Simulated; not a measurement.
**GaAs: a failed or faulty run and its cure**

System: GaAs (2 atoms in the cell).
Method of run A: DFT, r2SCAN, plane waves, PAW, no spin polarisation.

The structure was built on a prototype by a generator. The run did not end well. The geometry comes from this level: r2SCAN. Text and figures count atoms from 1; the logs count them from 0 in places.

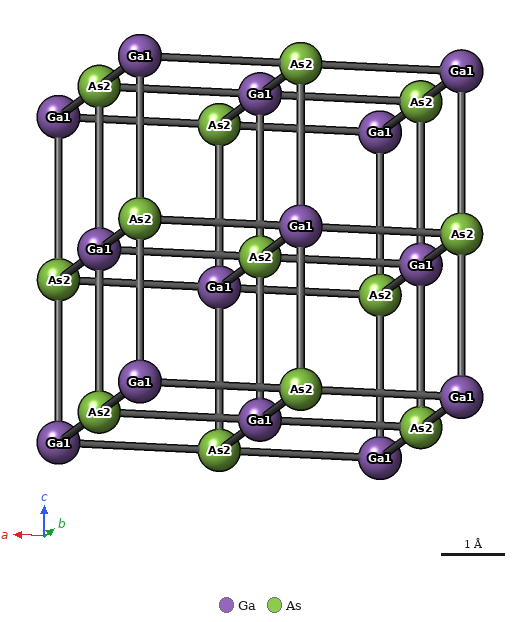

The input geometry (ball-and-stick view of the cell 4 times as large as that of the calculation, set on its symmetry axes, seen at an oblique angle; atoms are numbered from 1 in the order of the input). Near neighbours in the crystal (not all of them lie inside the picture): Ga has 6 As at 2.66 Å; As has 6 Ga at 2.66 Å.

**Input, run A**
```yaml
crystal:
  lattice:
    - [0.0, 2.6645247173, 2.6645247173]
    - [2.6645247173, 0.0, 2.6645247173]
    - [2.6645247173, 2.6645247173, 0.0]
  atoms:
    - { symbol: Ga, position: [0.0, 0.0, 0.0] }
    - { symbol: As, position: [0.5, 0.5, 0.5] }
kpoints:
  mp_grid: { grid: [6, 6, 6] }
hamiltonian:
  xc: r2scan
scf:
  occupations: { method: fermi_dirac, width: 0.02 }
  n_extra_bands: 4
  max_iter: 5
output:
  forces: true
  stress: true
  eigenvalues: true
```

Launched with:
```bash
dft run input.yaml --threads 4 --pin off --max-ram 3686MiB --backend cpu --events-out ev --progress --plain --runs-dir out
```

Hardware: 4 threads of an Arm (aarch64) CPU, shared host.

**Output, shortened to warnings, some set-up lines, iterations and results (run A)**
```
Error: did not converge after 5 iterations: dr2 = 6.13e-7 (threshold 1.00e-7), under the density mixer `msr1`, which `scf.mixing.algorithm: auto` chose by the deck's other keys (type `scf.mixing.algorithm: msr1` to keep it); raise `scf.max_iter`, which need not help a stalled SCF, or adjust the mixing (`scf.mixing`) or, under a smearing, its width (`scf.occupations.width`, in either direction: …
Basis set: ecut = 500 eV, 941 PW (Γ), exchange–correlation on 120×120×120 points (64 copies of the dense FFT grid, shifted against one another)
Symmetry: 48 space group operations
k-points: 16 of 216
Initial density: superposition of atomic densities (neutral atoms: chi_scale 0, normalization atom), corrected by the library's trained network
[...]
SCF iter   1: F=—  HF=-8654.911399 eV  |F-HF|=—  |Δ(HF+E_count)|=         —  Δρ=8.29e-3  dr2=1.09e-2  dr2_τ=2.33e-3  ethr=1.77e-3  ⟨swp⟩=5.8  Hψ=1273  notcnv=0
SCF iter   2: F=—  HF=-8654.935031 eV  |F-HF|=—  |Δ(HF+E_count)|=   2.36e-2  Δρ=2.02e-3  dr2=1.08e-3  dr2_τ=3.40e-5  ethr=3.91e-5  ⟨swp⟩=2.5  Hψ=721  notcnv=0  defer=1
SCF iter   3: F=—  HF=-8654.935381 eV  |F-HF|=—  |Δ(HF+E_count)|=   3.50e-4  Δρ=1.45e-3  dr2=3.03e-4  dr2_τ=5.78e-6  ethr=3.87e-6  ⟨swp⟩=2.2  Hψ=1543  notcnv=0
SCF iter   4: F=—  HF=-8654.935518 eV  |F-HF|=—  |Δ(HF+E_count)|=   1.37e-4  Δρ=2.24e-4  dr2=1.58e-5  dr2_τ=4.49e-7  ethr=1.08e-6  ⟨swp⟩=2.2  Hψ=1502  notcnv=0
SCF iter   5: F=—  HF=-8654.935516 eV  |F-HF|=—  |Δ(HF+E_count)|=   1.98e-6  Δρ=4.34e-5  dr2=6.13e-7  dr2_τ=7.53e-9  ethr=5.63e-8  ⟨swp⟩=2.1  Hψ=1134  notcnv=0
Error: did not converge after 5 iterations: dr2 = 6.13e-7 (threshold 1.00e-7), under the density mixer `msr1`, which `scf.mixing.algorithm: auto` chose by the deck's other keys (type `scf.mixing.algorithm: msr1` to keep it); raise `scf.max_iter`, which need not help a stalled SCF, or adjust the …
```

Q: What went wrong, and how is the input to be mended?

A: Some settings of this run were drawn to be unusual or wrong. The run did not converge. Its last values aren't those of a finished run. Likely cause: The residual was still falling when the limit of 5 iterations cut the run off.

A run of the same system that converges differs from this input as follows (lines with − go, lines with + come):
```diff
-  max_iter: 5
```

**Output, shortened to warnings, some set-up lines, iterations and results (run B)**
```
Basis set: ecut = 500 eV, 941 PW (Γ), exchange–correlation on 120×120×120 points (64 copies of the dense FFT grid, shifted against one another)
Symmetry: 48 space group operations
k-points: 16 of 216
Initial density: superposition of atomic densities (neutral atoms: chi_scale 0, normalization atom), corrected by the library's trained network
[...]
SCF iter   1: F=—  HF=-8654.911399 eV  |F-HF|=—  |Δ(HF+E_count)|=         —  Δρ=8.29e-3  dr2=1.09e-2  dr2_τ=2.33e-3  ethr=1.77e-3  ⟨swp⟩=5.8  Hψ=1273  notcnv=0
SCF iter   2: F=—  HF=-8654.935031 eV  |F-HF|=—  |Δ(HF+E_count)|=   2.36e-2  Δρ=2.02e-3  dr2=1.08e-3  dr2_τ=3.40e-5  ethr=3.91e-5  ⟨swp⟩=2.5  Hψ=721  notcnv=0  defer=1
SCF iter   3: F=—  HF=-8654.935373 eV  |F-HF|=—  |Δ(HF+E_count)|=   3.42e-4  Δρ=1.45e-3  dr2=3.03e-4  dr2_τ=5.77e-6  ethr=3.87e-6  ⟨swp⟩=2.0  Hψ=494  notcnv=0  defer=1
SCF iter   4: F=—  HF=-8654.935511 eV  |F-HF|=—  |Δ(HF+E_count)|=   1.38e-4  Δρ=2.23e-4  dr2=1.55e-5  dr2_τ=4.42e-7  ethr=1.08e-6  ⟨swp⟩=2.2  Hψ=497  notcnv=0  defer=1
SCF iter   5: F=—  HF=-8654.935516 eV  |F-HF|=—  |Δ(HF+E_count)|=   5.13e-6  Δρ=4.31e-5  dr2=5.98e-7  dr2_τ=7.39e-9  ethr=5.53e-8  ⟨swp⟩=2.0  Hψ=511  notcnv=0  defer=1
SCF iter   6: F=-8654.935516 eV  HF=-8654.935516 eV  |F-HF|=1.01e-8  |Δ(HF+E_count)|=   1.25e-8  Δρ=9.88e-6  dr2=2.79e-8  dr2_τ=4.84e-10  ethr=3.57e-10  ⟨swp⟩=5.6  Hψ=1217  …
SCF 1 converged in 6 iterations: F = -8654.935516 eV  dr2 = 2.79e-8
SCF converged after 6 iterations
Free energy (F): -8654.935516 eV
Harris-Foulkes:  -8654.935516 eV  (|F-HF|=1.01e-8)
Internal energy: -8654.933449 eV  (E = F + TS)
E sigma→0 (E₀):  -8654.934482 eV
Entropy (-TS):   -0.002067 eV (-1.034 meV/atom)
Fermi energy:    10.554482 eV
--- Per-component energies (eV) ---
  E_band       = -263.770220
  E_kinetic    = 218.114998
  E_local      = -3352.159085  (includes V_loc(G=0)·N_el)
  E_nonlocal   = -243.461758
  E_hartree    = 1727.151792
  E_xc         = -136.531369
  E_vxc        = -143.822835  (∫ρ·V_xc dr)
  E_paw        = -3851.157605  (= ΣΔE_a)
  E_vpaw       = -204.257136  (= ΣTr[D̂ρ^β])
  E_aug_tail   = -0.000043  (compensation charges beyond the density's cutoff)
  E_vtau       = 7.516252  (kinetic-family band-sum trace: ∫τ·v_τ [+ j·A + Jᵃ·Aᵃ] dr)
  E_ewald      = -3014.779901
  E_core_change = -2.110478  (= ΣΔE_core)
  E_smearing   = -0.002067  (= −TS)
  E_closure    = -0.000000  (closes the sum)
  Σ components = -8654.935516   (vs F -8654.935516, Δ=0.00e0)
--- Forces (eV/Å), atoms counted from 1 ---
  atom   1  Ga    -0.00000000     0.00000000     0.00000000
  atom   2  As     0.00000000    -0.00000000    -0.00000000
  max |Σ_I F_I| component: 2.96e-30 eV/Å
--- Stress (GPa, compression-positive) ---
       -0.217243       0.000000      -0.000000
        0.000000      -0.217243       0.000000
       -0.000000       0.000000      -0.217243
  P = ⅓ Tr σ = -0.2172 GPa (-2.172 kbar)
```

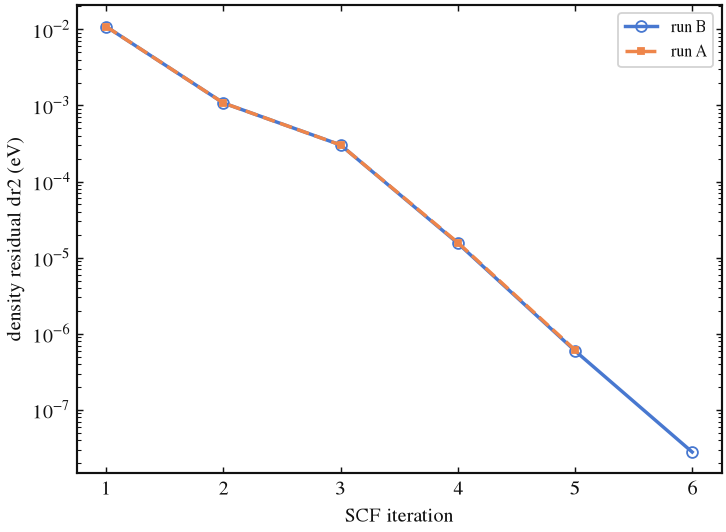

Convergence of the two runs: density residual dr2 against the SCF iteration. Run B takes 6 iterations in all, and run A stops after 5.

**The two runs side by side**

| quantity | run A | run B |
| --- | --- | --- |
| outcome | not converged | converged |
| free energy per atom (eV) | – | −4327.4678 |
| gap on the mesh (eV) | – | 0.00 |
| pressure (GPa) | – | −0.22 |
| volume per atom (Å³) | – | 18.92 |
| largest force (eV/Å) | – | 0.000 |
| SCF iterations | – | 6 |
| irreducible k-points | – | 16 |
| plane waves at Γ | – | 941 |
| wall time (shared host) | 1.1 s | 1.5 s |
